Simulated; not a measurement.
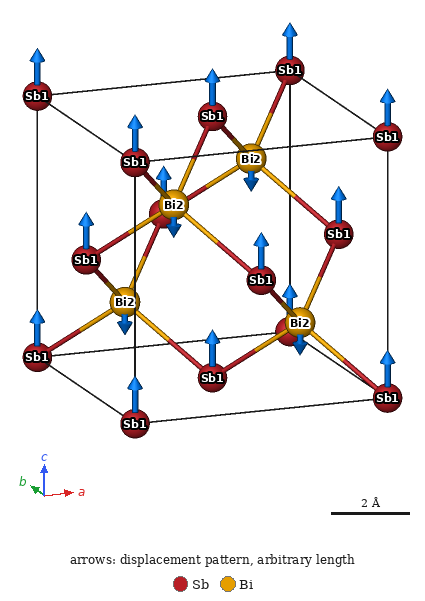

The lowest optical mode of solid BiSb (a generated structure) at a fixed volume, space group F-43m (No. 216), at the zone centre. The blue arrows are the displacements of the atoms (eigenvector over the root of the mass), of arbitrary overall length and sign. The picture is a ball-and-stick view of the conventional cell (4 times the calculation's cell), seen slightly off an axis. Lengths and directions refer to the drawn axes.

The calculation used DFT PBE, scalar-relativistic, plane waves, PAW.

Input
```yaml
crystal:
  lattice:
    - [0.0, 3.5056, 3.5056]
    - [3.5056, 0.0, 3.5056]
    - [3.5056, 3.5056, 0.0]
  atoms:
    - { symbol: Sb, position: [0.0, 0.0, 0.0] }
    - { symbol: Bi, position: [0.25, 0.25, 0.25] }
basis:
  ecutwfc: 420
kpoints:
  mp_grid: { grid: [10, 10, 10] }
hamiltonian:
  xc: pbe
scf:
  occupations: { method: fermi_dirac, width: 0.15 }
output:
  eigenvalues: true
phonons:
  method: dfpt
  eigenvectors: true
```

Command:
```bash
dft run input.yaml --threads 1 --pin off --max-ram 1228MiB --backend cpu --events-out ev --progress --plain --runs-dir out
```

The frequencies depend somewhat on the k-mesh and the smearing.

### Is the structure stable against all modes at this point?

Yes: this softest mode has a real frequency, and so have all others here. That speaks for this wave vector alone: the rest of the zone isn't judged here. This is the T₂ mode (triply degenerate; one member of the set is drawn) at 127 cm⁻¹, the only optical level, infrared- and Raman-active by symmetry. The Sb sublattice moves against the Bi sublattice, along c; the kinetic energy is shared as Sb 63 %, Bi 37 %. In this calculation the crystal has no gap, so free carriers would screen its infrared response.

Run time: the PBE phonon run behind this took 59 s of wall time on one thread of Intel Xeon Platinum 8259CL (Skylake/Cascade Lake), with a peak memory of 0.9 GiB. The host was shared with other jobs. The program was a development build.
